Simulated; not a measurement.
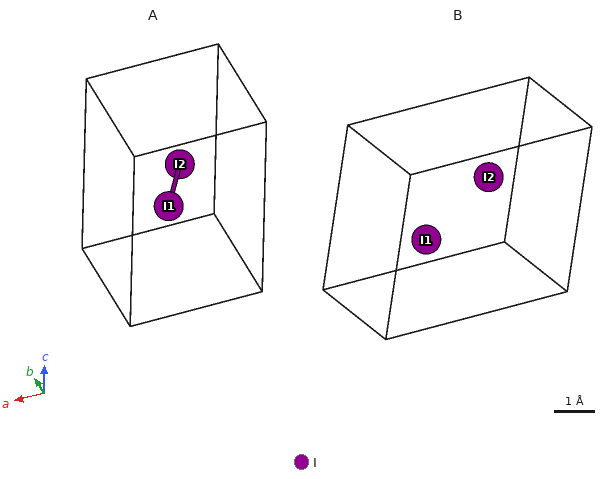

Two geometries of crystalline I (a generated structure, set up in Imma), drawn at one scale. One is the start of a relaxation, the other its converged end. A ball-and-stick model of the cell of the calculation, seen from a free direction.

Method: DFT, PAW plane waves, PBE. Set-up: plane-wave cutoff 420 eV; k-point mesh 6 × 6 × 6; occupations fermi dirac; smearing width 0.043 eV; no spin polarisation; cell and atoms relaxed; at most 40 steps.

### Which one is relaxed?

Structure B is the relaxed one. The largest moves relative to the cell, 0.54 Å, are those of I1 and I2. I1 goes along +a. The volume changes by +40.2 %, with a 3.610 → 4.961 Å (+37.4 %), b = c 4.965 → 5.355 Å (+7.9 %), α 95.0° → 114.4°, β 111.3° → 117.6°, γ 68.7° → 62.4°. Among the contacts that change: I1–I1 3.610 → 4.961 Å, I1–I2 3.478 → 4.799 Å, I1–I2 (another image) 3.378 → 2.947 Å, I1–I2 (another image) 3.882 → 4.241 Å. Bond angles that change, for instance: I2–I1–I2 166.0° → 160.1°. The space group stays Imma (No. 74). Over 20 accepted moves (24 points after the start) the energy falls by 333 meV per atom. The largest force component goes from 0.42 to 0.00069 eV/Å. Pressure: 0.37 GPa at the start and 0.00 GPa at the end. The line search rejected the trial step at point 8 of the run, counted from 0. The SCF was repeated 3 times at an unchanged geometry on a basis and grid sized afresh for the cell, which shifted the energy by 13.9 meV per atom at most. The run took 79 s on 1 thread of Intel(R) Xeon(R) Platinum 8488C (Sapphire Rapids), with other jobs on the host, peak memory 0.46 GiB.
